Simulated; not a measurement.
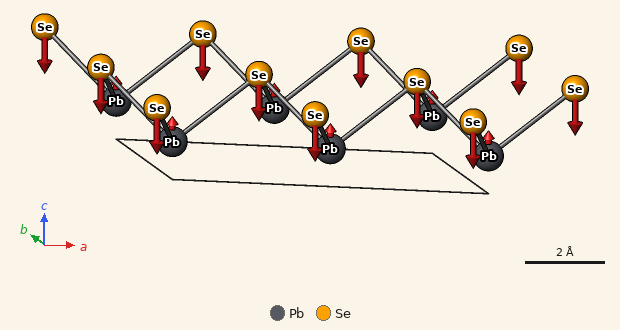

Phonons of a free-standing layer of PbSe (a generated structure), space group P3m1 (No. 156), at the zone centre. The optical levels lie at 133 (×2), 186 cm⁻¹. One mode is drawn. The red arrows give the relative displacements of the atoms. Style: ball-and-stick. Shown: the 2 × 1 repeat of the cell, outlined in the plane, without the vacuum, slightly off an axis.

These are results of DFT PBE, scalar-relativistic, plane waves, PAW, not measurements. (plane-wave cutoff 420 eV; k-point mesh 12 × 12 × 1; occupations fixed; no spin polarisation)

Frequencies are those without the non-analytic (LO–TO) term.

To which level does it belong?

Answer. The level at 186 cm⁻¹. This is the A₁ mode, the highest optical level, infrared- and Raman-active by symmetry. The Se sublattice moves against the Pb sublattice, along c of the drawn cell; the kinetic energy is shared as Se 72 %, Pb 28 %.

Timing: the PBE phonon run behind this needed 1.9 min on one thread of Intel Xeon Platinum 8488C (Sapphire Rapids), with a peak memory of 1.5 GiB. The host was shared, so the time is rough. The program was a development build.
